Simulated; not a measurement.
**W₃Se: density, localisation and related maps**

The calculation's input:

```
crystal:
  lattice:
    - [-1.8887362329, 1.8887362329, 4.555736212]
    - [1.8887362329, -1.8887362329, 4.555736212]
    - [1.8887362329, 1.8887362329, -4.555736212]
  atoms:
    - { symbol: W, position: [0.5, 0.5, 0.0] }
    - { symbol: W, position: [0.25, 0.75, 0.5] }
    - { symbol: W, position: [0.75, 0.25, 0.5] }
    - { symbol: Se, position: [0.0, 0.0, 0.0] }
basis:
  ecutwfc: 420
kpoints:
  mp_grid: { grid: [18, 18, 18] }
hamiltonian:
  xc: pbe
scf:
  occupations: { method: gaussian, width: 0.1 }
output:
  forces: true
  stress: true
  eigenvalues: true
  write_density: true
  write_potential: true
  elf: true
  volumetric_format: npy
relax:
  adjacent_minimum: "off"
  f_tol: 0.01
  max_steps: 80
  cell: { stress_tol: 0.05 }
```

Run with:

```sh
dft run input.yaml --threads 1 --pin off --max-ram 2560MiB --backend cpu --events-out ev --progress --plain --runs-dir out
```

Below, planes, directions and counts refer to the conventional cell (a = 3.77 Å, b = 3.77 Å, c = 9.16 Å, α = 90.00°, β = 90.00°, γ = 90.00°).

The fields are those of the relaxed geometry.

Space group I4/mmm; started from the TiAl3 (D0_22)_139 prototype, which need not be the ambient phase.

The calculation used DFT PBE, scalar-relativistic, plane waves, PAW.

In a PAW calculation such maps are meaningful between the atoms, not at the nuclei.

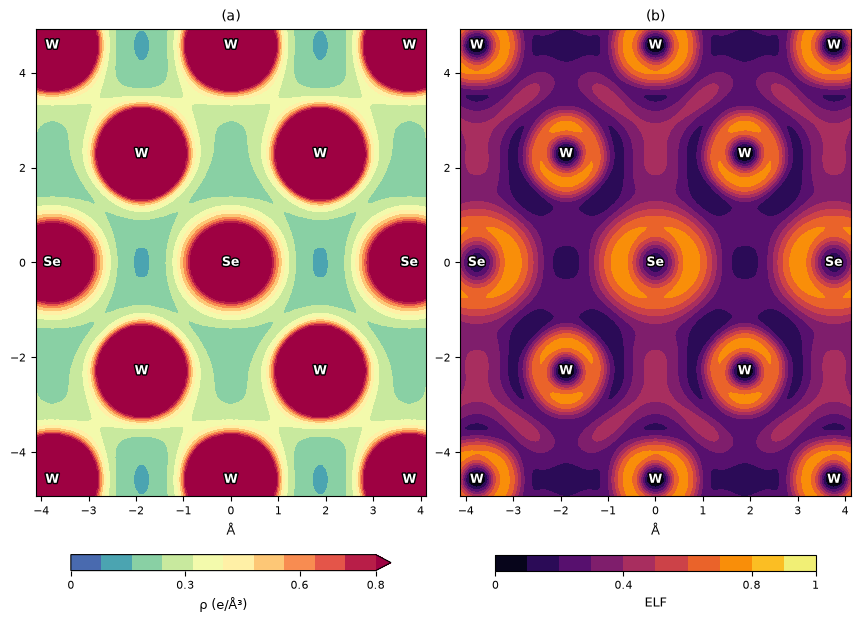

Figure 1. (a) valence electron density; (b) ELF on the (100) plane of the conventional cell.

**Describe what can be read from this map.**

- The section cuts through W and Se sites.
- W–Se (2.96 Å): the density is about 0.24 e/Å³ at the midpoint; the ELF is about 0.20 at the midpoint; no localised pair shows between them.
- Between the atoms the lowest density in this plane is 0.15 e/Å³.
- The features right at W lie inside the PAW spheres, where the map follows smoothed inner orbitals and isn't to be read closely.

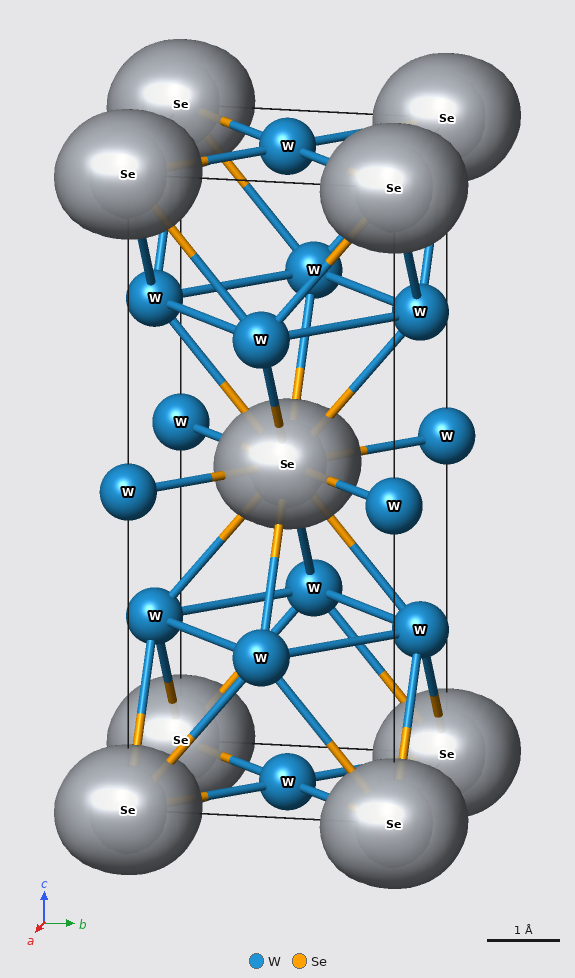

Figure 2. Isosurface of the electron localisation function at 0.65 (grey), seen slightly off an axis. Only the valence region is drawn (cores and ρ < 0.01 e/Å³ removed). Sticks mark near contacts.

**Where are the electrons localised?**

The ELF exceeds this value in two regions wrapped around Se (the valence shell of each), counted in one cell of 8 atoms. Any copies at cell faces, edges or corners count once.


W–Se (2.66 Å): the ELF is about 0.35 at the midpoint. W–W (2.66 Å): the ELF is about 0.40 at the midpoint.

**Metal or insulator at this level of theory?**

It has no gap at the Fermi level in this calculation; for some compounds with open d or f shells that is a failure of the functional, or of the magnetic order tried, and not a property.

Run time: the PBE cell relaxation behind this (4 atoms in its input) took 11 min of wall time on one thread of Intel Xeon at 2.5 GHz (Skylake/Cascade Lake), with a peak memory of 1 GiB. The host was shared, so the time is rough. The program was a development build.
